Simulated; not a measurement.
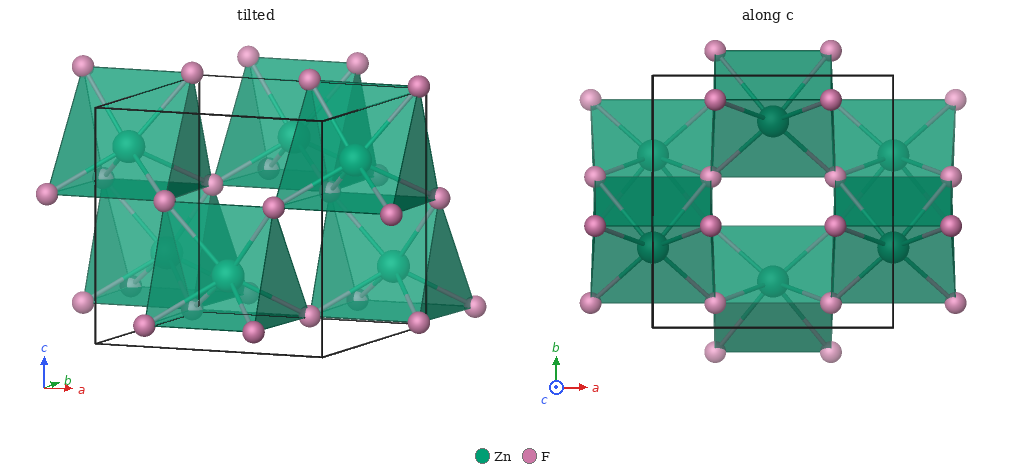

We look at a polyhedral model of the crystal slightly off an axis and along the c axis. The wireframe shows the conventional unit cell. Some atoms of the next cells are drawn as well.

ZnF$_{2}$, space group Cmc2_1 (No. 36), a = 5.206 Å, b = 5.463 Å, c = 5.016 Å, α = 90.00°, β = 90.00°, γ = 90.00°. It derives from a structure type filled with these elements by a generator (whether the compound takes this form wasn't checked). Earlier steps of the study may have refined or changed the cell and positions. It went into a calculation with the program.

This one geometry was computed with an electronic-structure code (DFT, plane waves, PAW) at three levels of theory: r2SCAN, PBE and LDA.

**Which level gives the highest pressure at this volume, and what does that say about its equilibrium volume?**

Highest: PBE (0.0 GPa), which points to the largest equilibrium volume. Lowest, with the smallest volume: LDA (-10.8 GPa). Levels within 0.5 GPa of each other can't be told apart.

**How does the band gap change with the level of theory?**

LDA: a gap of 2.90 eV, indirect; PBE: a gap of 3.11 eV, indirect; r2SCAN: a gap of 3.78 eV, indirect.

**Collect the results in a table.**

| level | cutoff (eV) | k-mesh of the run's cell | gap (eV) | pressure (GPa) |
| --- | --- | --- | --- | --- |
| r2SCAN | 500 | 6×6×6 | 3.78 | -6.0 |
| PBE | 420 | 6×6×6 | 3.11 | 0.0 |
| LDA | 420 | 6×6×6 | 2.90 | -10.8 |

Gaps are taken on the k-mesh or band path of each run.

Wall time of the runs with 6 atoms in the input: PBE single point, 91 s; LDA single point, 93 s; r2SCAN single point, 2.4 min. They ran on one thread of Arm Neoverse V2. Launch command: `dft run input.yaml --threads 1 --pin off --max-ram 2560MiB --backend cpu --events-out ev --progress --plain --runs-dir out`. This isn't a like-for-like benchmark. The hosts were shared with other jobs. The program was a development build.
